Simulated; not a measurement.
A series of calculations on C62N2

**1. Relaxation**

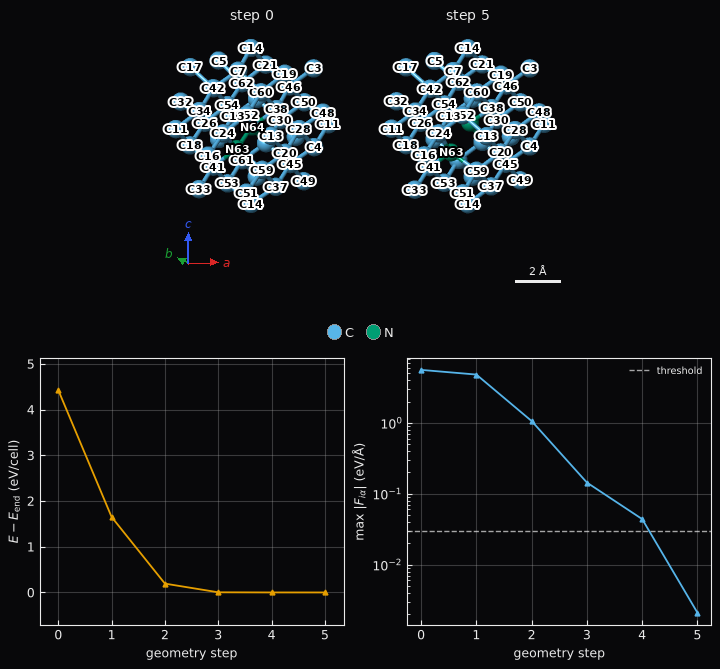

First and last geometry of a relaxation of a defect cell of composition C$_{62}$N$_{2}$ (cell charge +1), with the history of the run. The picture is a ball-and-stick view of the atoms within 4.2 Å of the atom that moves most (axes of the cell of the calculation (origin shifted)), seen slightly off an axis.

All numbers below come from DFT, PBEsol, PAW, plane waves. Settings: plane-wave cutoff 420 eV; k-point mesh 1 × 1 × 1; mesh shifted by (0.25, 0.25, 0.25); collinear spin; atoms relaxed in a fixed cell; force threshold 0.03 eV/Å; at most 80 steps.

Question: Read the history and describe the run.

Answer: It converged. An N atom moves most: 0.26 Å along [1 1 1]. By element the largest moves are N 0.26 Å, C 0.11 Å. The cell doesn't change. Among the contacts that change: N–N 1.532 → 2.025 Å, C–N 1.603 → 1.470 Å, C–N 1.575 → 1.470 Å, C–C 1.452 → 1.547 Å. Near contacts open: N–N (1.53 → 2.03 Å). Bond angles that change, for instance: C–C–N 110.8° → 103.2°, C–N–C 109.1° → 115.5°, C–C–N 109.6° → 103.2°. The energy falls by 4.425 eV per cell of the calculation in 5 geometry steps. Largest force component: 5.6 eV/Å at the start, 0.0021 eV/Å at the end. The run took 25 s on 7 threads of Arm Neoverse-V2, peak memory 1.2 GiB.

Limits of the set-up: the periodic images lie only 7.1 Å apart, so the values are limited by the cell's size; the cell is charged, on a uniform background, and energies carry no finite-size correction.

**2. Relaxation**

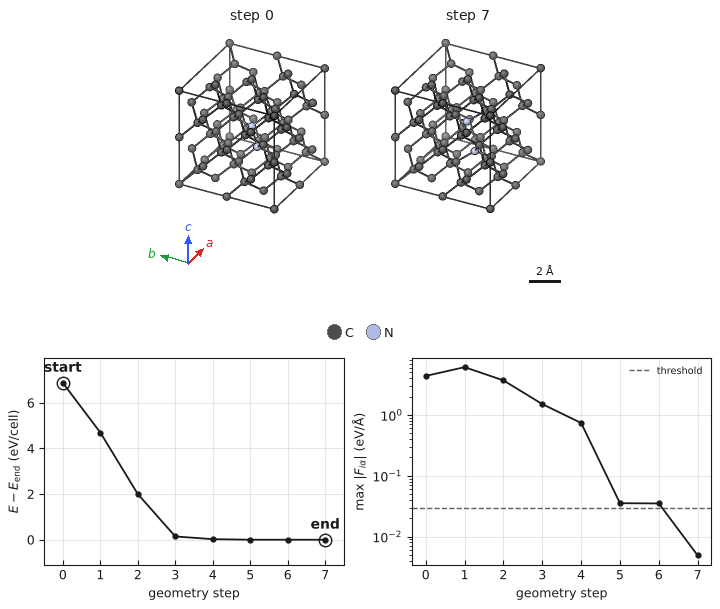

First and last geometry of a relaxation of a defect cell of composition C$_{62}$N$_{2}$, with the history of the run. The picture is a ball-and-stick view of the cell of the calculation (origin shifted), seen from a free direction.

The calculation used DFT, PBEsol, PAW, plane waves. (plane-wave cutoff 420 eV; k-point mesh 1 × 1 × 1; mesh shifted by (0.25, 0.25, 0.25); no spin polarisation; atoms relaxed in a fixed cell; force threshold 0.03 eV/Å; at most 80 steps)

### Read the history and describe the run.

It converged. The energy falls by 6.875 eV per cell of the calculation in 7 geometry steps. Largest force component: 4.4 eV/Å at the start, 0.0049 eV/Å at the end. The atom that moves furthest is an N atom (0.34 Å along [1 1 1]). By element the largest moves are N 0.34 Å, C 0.13 Å. The cell stays as it was. Among the contacts that change: N–N 1.532 → 2.196 Å, C–N 1.603 → 1.438 Å, C–N 1.575 → 1.437 Å, C–C 1.452 → 1.554 Å. Near contacts open: N–N (1.53 → 2.20 Å). Among the angles between lasting bonds that change: C–C–N 110.8° → 101.8°, C–N–C 109.1° → 117.1°, C–C–N 109.6° → 101.9°. The run took 17 s on 7 threads of Arm Neoverse-V2, peak memory 0.83 GiB.

```
step  E − E(0), meV/atom  largest force component, eV/Å
   0                0.00                         4.3878
   1              -34.03                         6.1191
   2              -76.16                         3.7070
   3             -105.17                         1.5109
   4             -107.02                         0.7398
   5             -107.41                         0.0354
   6             -107.41                         0.0351
   7             -107.42                         0.0049
```

Limits of the set-up: the periodic images lie only 7.1 Å apart, so the values are limited by the cell's size.

**3. Defect**

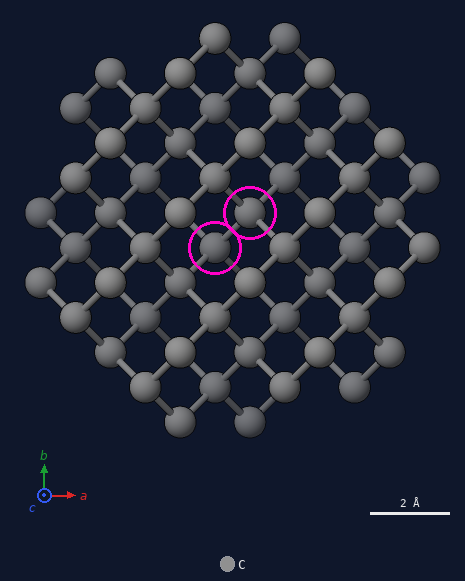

Perfect C. Style: ball-and-stick. Shown: the atoms within 5.1 Å of one point, in a slice 5.0 Å thick across the line of sight, along the c axis.

These are results of DFT, PBEsol, PAW, plane waves, not measurements. (plane-wave cutoff 420 eV; k-point mesh 1 × 1 × 1; mesh shifted by (0.25, 0.25, 0.25); no spin polarisation) Fermi-Dirac smearing of 0.01 eV. The axes drawn are those of the host's conventional cell.

Two carbon atoms are replaced by nitrogen, the two sites 1.5 Å apart at the ringed places, in charge state 0. The supercell has 64 sites, and the atoms are relaxed at the host's cell.

### Predict the relaxed surroundings of the defect.

One site: in the host the C atom has 4 C at 1.54 Å; the N atom ends with 3 C at 1.44 Å. The other site: in the host the C atom has 4 C at 1.54 Å; the N atom ends with 3 C at 1.44 Å. Of the host's atoms, a carbon atom moves furthest from its site, by 0.07 Å. The N atom itself moves about 0.33 Å from where it was put, the exact value depending on how a shift of the host is counted. The N atom itself moves about 0.33 Å from where it was put, the exact value depending on how a shift of the host is counted.

The relaxed defect, seen from the same direction:

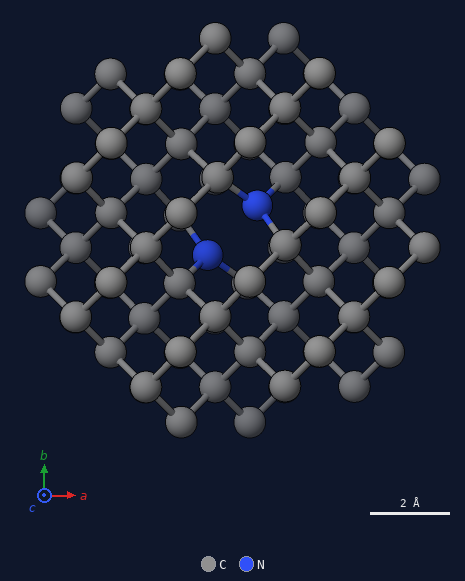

Limits of the set-up: the periodic images lie only 7.1 Å apart, so the values are limited by the cell's size.
